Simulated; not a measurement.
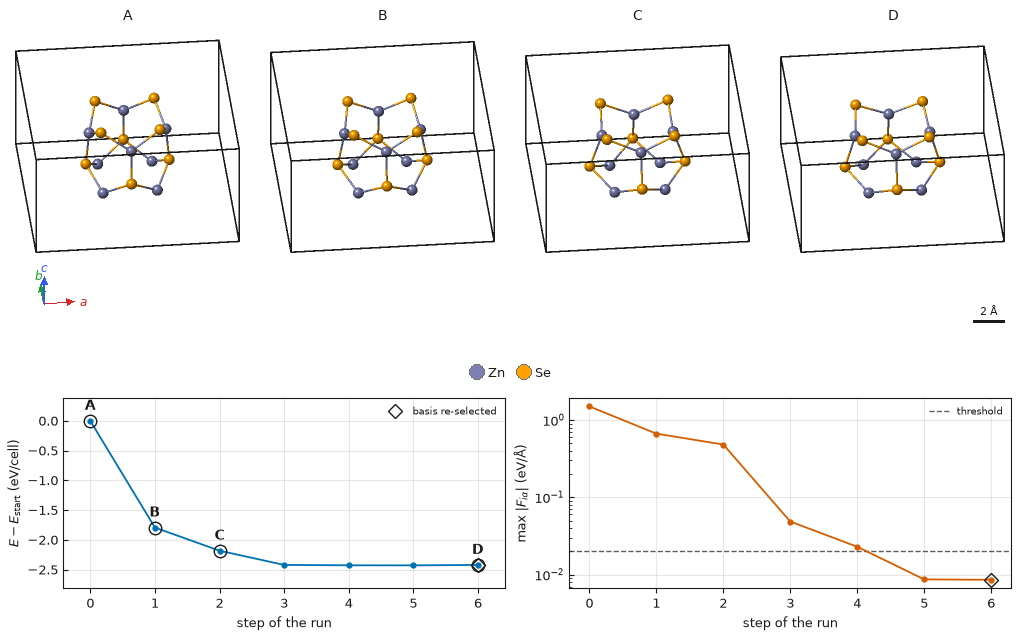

Frames of a relaxation of a wire of composition ZnSe, marked on the history of the run. Style: ball-and-stick. Shown: the cell of the calculation, with the vacuum cut short, from a free direction.

Case: (4,0) tube.

These are results of DFT PBE, scalar-relativistic, plane waves, PAW, not measurements.

Input
```yaml
crystal:
  lattice:
    - [13.9, 0.0, 0.0]
    - [0.0, 14.2, 0.0]
    - [0.0, 0.0, 7.0826552435]
  atoms:
    - { symbol: Zn, position: [0.6794406371, 0.5, 0.6666666667] }
    - { symbol: Zn, position: [0.5, 0.6756496377, 0.6666666667] }
    - { symbol: Zn, position: [0.6268836913, 0.62420305, 0.1666666667] }
    - { symbol: Zn, position: [0.3205593629, 0.5, 0.6666666667] }
    - { symbol: Zn, position: [0.3731163087, 0.62420305, 0.1666666667] }
    - { symbol: Zn, position: [0.5, 0.3243503623, 0.6666666667] }
    - { symbol: Zn, position: [0.3731163087, 0.37579695, 0.1666666667] }
    - { symbol: Zn, position: [0.6268836913, 0.37579695, 0.1666666667] }
    - { symbol: Se, position: [0.6379759556, 0.6350609706, 0.8333333333] }
    - { symbol: Se, position: [0.6951274676, 0.5, 0.3333333333] }
    - { symbol: Se, position: [0.3620240444, 0.6350609706, 0.8333333333] }
    - { symbol: Se, position: [0.5, 0.6910050564, 0.3333333333] }
    - { symbol: Se, position: [0.3620240444, 0.3649390294, 0.8333333333] }
    - { symbol: Se, position: [0.3048725324, 0.5, 0.3333333333] }
    - { symbol: Se, position: [0.6379759556, 0.3649390294, 0.8333333333] }
    - { symbol: Se, position: [0.5, 0.3089949436, 0.3333333333] }
basis:
  ecutwfc: 420
kpoints:
  mp_grid: { grid: [1, 1, 7] }
hamiltonian:
  xc: pbe
scf:
  occupations: { method: gaussian, width: 0.05 }
output:
  forces: true
  stress: true
  eigenvalues: true
  populations: true
  write_density: true
  write_potential: true
  elf: true
  volumetric_format: npy
relax:
  adjacent_minimum: "off"
  f_tol: 0.02
  max_steps: 45
  cell: { fix: [a, b, alpha, beta, gamma], stress_tol: 0.03 }
```

Launched with:
```bash
dft run input.yaml --threads 4 --pin off --max-ram 11264MiB --backend cpu --events-out ev --progress --plain --runs-dir out
```

Q: What happens along the run?

A: Over 5 accepted moves (6 points after the start) the energy falls by 2.420 eV per cell of the calculation. The largest force component goes from 1.5 to 0.0086 eV/Å. The SCF was repeated once at an unchanged geometry on a basis and grid sized afresh for the cell, which shifted the energy by 6.8 meV per cell of the calculation at most. The largest moves relative to the centre of the atoms, 0.37 Å, are those of 8 atoms (Se9, Se10, Se11, Se12 and others). By element the largest moves are Se 0.37 Å, Zn 0.09 Å. Along the periodic axis the drawn cell goes c 7.083 → 6.637 Å (−6.3 %). Near-neighbour distances that change, for instance: Zn1–Se15 2.325 → 2.404 Å, Zn1–Se10 2.371 → 2.416 Å. Among the angles between lasting bonds that change: Se10–Zn8–Se16 111.2° → 129.7°, Zn1–Se10–Zn3 117.9° → 104.1°, Zn3–Se10–Zn8 98.7° → 91.0°. Cost: 9.2 min on 4 threads of AMD EPYC (Zen 3), with other jobs on the host, peak memory 3.3 GiB. Energy changes below include the shifts from bases selected anew. From step 0 to 1: Se atoms move most (0.19 Å), energy −1.793 eV per cell of the calculation. From step 1 to 2: Se atoms move most (0.19 Å), energy −0.389 eV per cell of the calculation. From step 2 to 6: Zn atoms move most (0.12 Å), energy −0.239 eV per cell of the calculation.
